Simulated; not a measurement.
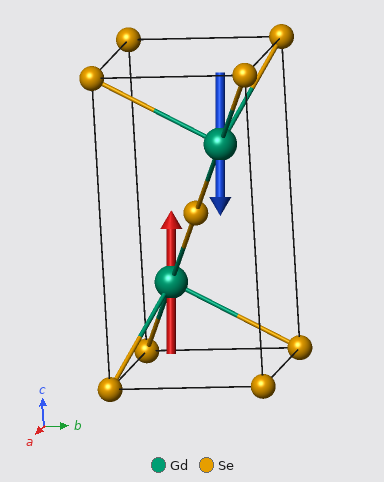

The crystal in a ball-and-stick representation, seen slightly off an axis. Lines trace the edges of the cell (the run's own, in a reduced setting). Arrows are the site magnetic moments above 0.25 μB (those induced on non-metal atoms are left out); longer means larger, and red and blue are up and down (without spin-orbit coupling the axis itself is arbitrary).

This is the state reached for GdSe. Setup: DFT PBE+U, scalar-relativistic, plane waves, PAW; a basis cut at 420 eV, k-points about 0.23 Å⁻¹ apart, Gaussian smearing of 0.05 eV, U_eff = 6.00 eV on Gd f, collinear spins.

Question: Which kind of magnetic order is this?

Answer: Antiferromagnetic (within this cell). Site moments: 1 Gd +7.1 μB and 1 Gd −7.1 μB. The net spin moment of the whole cell is 0.0 μB.

The structure comes from a structure type known for this compound. The cell was then strained or its atoms displaced on purpose. It went into a calculation with the program.

A run of the PBE+U single point behind this (4 atoms in its input) took 52 s on 2 threads of Arm Neoverse N1, with a peak memory of 0.98 GiB. The host was shared, so the time is rough. The program was a development build.
